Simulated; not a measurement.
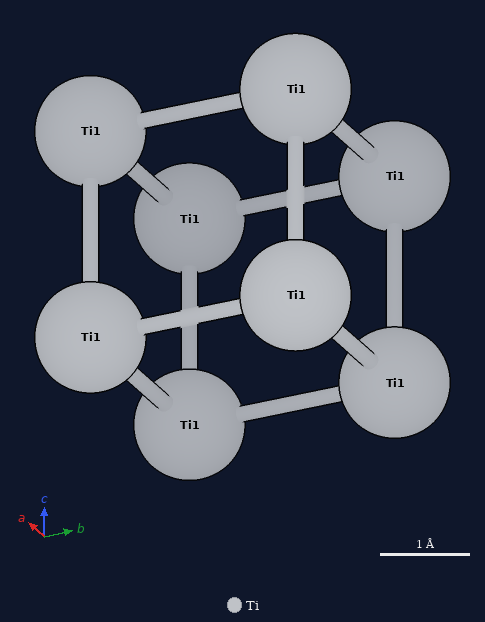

**Figure 1.** The input geometry of run 1 (ball-and-stick view of the cell of the calculation, seen at an oblique angle; atoms are numbered from 1 in the order of the input).

**Two runs on Ti**

System: Ti (Pm-3m, 1 atom in the cell).
Method of run 1: DFT, RPBE, plane waves (420 eV) with PAW, scalar-relativistic, no spin polarisation.

Text and figures count atoms from 1; the logs count them from 0 in places.

**The input, run 1**
```yaml
crystal:
  lattice:
    - [2.5660356555, 0.0, 0.0]
    - [0.0, 2.5660356555, 0.0]
    - [0.0, 0.0, 2.5660356555]
  atoms:
    - { symbol: Ti, position: [0.0, 0.0, 0.0] }
hamiltonian:
  xc: rpbe
  pseudopotentials:
    kind: paw
    paw:
      Ti: "pseudopotentials/Ti.paw"
basis:
  ecutwfc: 420
  fft_grid_basis: typed
kpoints:
  mp_grid: { grid: [13, 13, 13], shift: [0, 0, 0] }
magnetization:
  spin_polarized: false
scf:
  occupations: { method: fermi_dirac, width: 0.1 }
  lower_state_search: "off"
output:
  stress: true
```

Hardware: 2 threads of an Arm (aarch64) CPU, shared host.

**Output, shortened to warnings, some set-up lines, iterations and results (run 1)**
```
Basis set: ecut = 420 eV, 341 PW (Γ)
Symmetry: 48 space group operations
k-points: 84 of 2197
Initial density: superposition of atomic densities (neutral atoms: chi_scale 0, normalization atom), corrected by the library's trained network
[...]
SCF iter   1: F=—  HF=-2503.158761 eV  |F-HF|=—  |Δ(HF+E_count)|=         —  Δρ=9.86e-3  dr2=1.51e-2  ethr=1.77e-3  ⟨swp⟩=4.7  Hψ=4639  notcnv=0
SCF iter   2: F=—  HF=-2503.155464 eV  |F-HF|=—  |Δ(HF+E_count)|=   3.30e-3  Δρ=4.09e-3  dr2=2.40e-3  ethr=1.26e-4  ⟨swp⟩=2.0  Hψ=1777  notcnv=0
SCF iter   3: F=—  HF=-2503.154991 eV  |F-HF|=—  |Δ(HF+E_count)|=   4.73e-4  Δρ=7.82e-4  dr2=5.85e-5  ethr=2.00e-5  ⟨swp⟩=2.1  Hψ=1018  notcnv=0
SCF iter   4: F=—  HF=-2503.155000 eV  |F-HF|=—  |Δ(HF+E_count)|=   8.99e-6  Δρ=1.09e-4  dr2=1.74e-6  ethr=4.88e-7  ⟨swp⟩=2.0  Hψ=1039  notcnv=0
SCF iter   5: F=-2503.155001 eV  HF=-2503.155001 eV  |F-HF|=4.32e-8  |Δ(HF+E_count)|=   7.01e-7  Δρ=2.15e-5  dr2=6.11e-8  ethr=1.45e-8  ⟨swp⟩=3.0  Hψ=1398  notcnv=0
SCF iter   6: F=-2503.155001 eV  HF=-2503.155001 eV  |F-HF|=6.45e-10  |Δ(HF+E_count)|=   1.29e-8  Δρ=2.48e-6  dr2=8.51e-10  ethr=5.09e-10  ⟨swp⟩=2.0  Hψ=2914  notcnv=0
SCF 1 converged in 6 iterations: F = -2503.155001 eV  dr2 = 8.51e-10
SCF converged after 6 iterations
Free energy (F): -2503.155001 eV
Harris-Foulkes:  -2503.155001 eV  (|F-HF|=6.45e-10)
Internal energy: -2503.085460 eV  (E = F + TS)
E sigma→0 (E₀):  -2503.120230 eV
Entropy (-TS):   -0.069541 eV (-69.541 meV/atom)
Fermi energy:    13.753848 eV
--- Per-component energies (eV) ---
  E_band       = -149.453349
  E_kinetic    = 276.198072
  E_local      = -842.205410  (includes V_loc(G=0)·N_el)
  E_nonlocal   = 9.544850
  E_hartree    = 351.355052
  E_xc         = -98.047114
  E_vxc        = -122.474865  (∫ρ·V_xc dr)
  E_paw        = -1053.504383  (= ΣΔE_a)
  E_vpaw       = -173.225182  (= ΣTr[D̂ρ^β])
  E_aug_tail   = 0.000151  (compensation charges beyond the density's cutoff)
  E_ewald      = -1146.374407
  E_core_change = -0.052270  (= ΣΔE_core)
  E_smearing   = -0.069541  (= −TS)
  E_closure    = 0.000000  (closes the sum)
  Σ components = -2503.155001   (vs F -2503.155001, Δ=0.00e0)
--- Stress (GPa, compression-positive) ---
       11.374303      -0.000000       0.000000
       -0.000000      11.374303       0.000000
        0.000000       0.000000      11.374303
  P = ⅓ Tr σ = 11.3743 GPa (113.743 kbar)
```

The input of run 2 differs as follows (lines with − go, lines with + come):
```diff
-    - [2.5660356555, 0.0, 0.0]
-    - [0.0, 2.5660356555, 0.0]
-    - [0.0, 0.0, 2.5660356555]
+    - [2.7808301931, 0.0, 0.0]
+    - [0.0, 2.7808301931, 0.0]
+    - [0.0, 0.0, 2.7808301931]
```

Predict how the results change.

With the same functional and potentials, run 2 lies 18.6 meV per atom lower. The pressure goes from 11.37 to −6.82 GPa. The volume per atom goes from 16.90 to 21.50 Å³. The number of SCF iterations is the same. The plane waves at Γ go from 341 to 437.

**Output, shortened to warnings, some set-up lines, iterations and results (run 2)**
```
Basis set: ecut = 420 eV, 437 PW (Γ)
Symmetry: 48 space group operations
k-points: 84 of 2197
Initial density: superposition of atomic densities (neutral atoms: chi_scale 0, normalization atom), corrected by the library's trained network
[...]
SCF iter   1: F=—  HF=-2503.173678 eV  |F-HF|=—  |Δ(HF+E_count)|=         —  Δρ=4.24e-3  dr2=2.97e-3  ethr=1.77e-3  ⟨swp⟩=4.6  Hψ=4614  notcnv=0
SCF iter   2: F=—  HF=-2503.173393 eV  |F-HF|=—  |Δ(HF+E_count)|=   2.86e-4  Δρ=1.62e-3  dr2=2.60e-4  ethr=2.48e-5  ⟨swp⟩=1.1  Hψ=1521  notcnv=0
SCF iter   3: F=—  HF=-2503.173587 eV  |F-HF|=—  |Δ(HF+E_count)|=   1.94e-4  Δρ=5.18e-4  dr2=2.08e-5  ethr=2.17e-6  ⟨swp⟩=2.0  Hψ=995  notcnv=0
SCF iter   4: F=—  HF=-2503.173616 eV  |F-HF|=—  |Δ(HF+E_count)|=   2.93e-5  Δρ=4.64e-5  dr2=3.88e-7  ethr=1.73e-7  ⟨swp⟩=2.0  Hψ=1036  notcnv=0
SCF iter   5: F=-2503.173616 eV  HF=-2503.173616 eV  |F-HF|=7.36e-9  |Δ(HF+E_count)|=   2.67e-7  Δρ=8.06e-6  dr2=1.01e-8  ethr=3.23e-9  ⟨swp⟩=2.2  Hψ=1278  notcnv=0
SCF iter   6: F=-2503.173616 eV  HF=-2503.173616 eV  |F-HF|=1.52e-10  |Δ(HF+E_count)|=   1.70e-9  Δρ=9.30e-7  dr2=1.96e-10  ethr=8.45e-11  ⟨swp⟩=2.0  Hψ=2664  notcnv=0
SCF 1 converged in 6 iterations: F = -2503.173616 eV  dr2 = 1.96e-10
SCF converged after 6 iterations
Free energy (F): -2503.173616 eV
Harris-Foulkes:  -2503.173616 eV  (|F-HF|=1.52e-10)
Internal energy: -2503.090001 eV  (E = F + TS)
E sigma→0 (E₀):  -2503.131809 eV
Entropy (-TS):   -0.083615 eV (-83.615 meV/atom)
Fermi energy:    10.252825 eV
--- Per-component energies (eV) ---
  E_band       = -193.506500
  E_kinetic    = 270.727458
  E_local      = -970.549345  (includes V_loc(G=0)·N_el)
  E_nonlocal   = 8.905033
  E_hartree    = 394.503777
  E_xc         = -96.263198
  E_vxc        = -119.985407  (∫ρ·V_xc dr)
  E_paw        = -1052.534461  (= ΣΔE_a)
  E_vpaw       = -171.611369  (= ΣTr[D̂ρ^β])
  E_aug_tail   = 0.000128  (compensation charges beyond the density's cutoff)
  E_ewald      = -1057.827123
  E_core_change = -0.052270  (= ΣΔE_core)
  E_smearing   = -0.083615  (= −TS)
  E_closure    = 0.000000  (closes the sum)
  Σ components = -2503.173616   (vs F -2503.173616, Δ=0.00e0)
--- Stress (GPa, compression-positive) ---
       -6.816522       0.000000      -0.000000
        0.000000      -6.816522       0.000000
        0.000000       0.000000      -6.816522
  P = ⅓ Tr σ = -6.8165 GPa (-68.165 kbar)
```

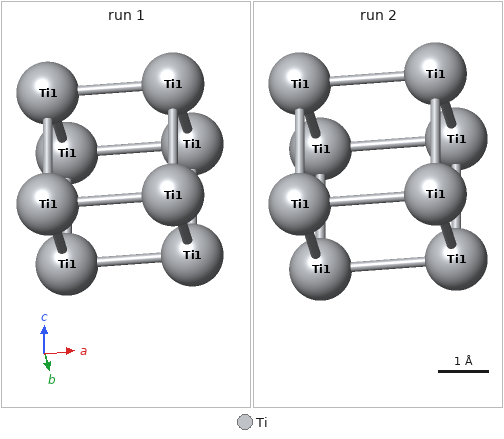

**Figure 2.** The two input geometries at one scale (ball-and-stick view of the cell of the calculation, seen at an oblique angle). The atoms keep their places relative to the cell (all moves are under 0.005 Å). Cell: a = b = c 2.566 → 2.781 Å (+8.4 %). Volume +27.3 %. Among the contacts that change: Ti1–Ti1 2.566 → 2.781 Å.

**The two runs side by side**

```csv
quantity,run 1,run 2
outcome,converged,converged
free energy per atom (eV),−2503.1550,−2503.1736
"energy per atom, smearing taken to zero (eV)",−2503.1202,−2503.1318
pressure (GPa),11.37,−6.82
volume per atom (Å³),16.90,21.50
SCF iterations,6,6
irreducible k-points,84,84
plane waves at Γ,341,437
wall time (shared host),0.62 s,0.63 s
```

For run 1: The cell is under a pressure of 11.4 GPa at this level, so it is not at its volume of zero pressure. For run 2: The cell is under a tension of 6.8 GPa at this level, so it is not at its volume of zero pressure.
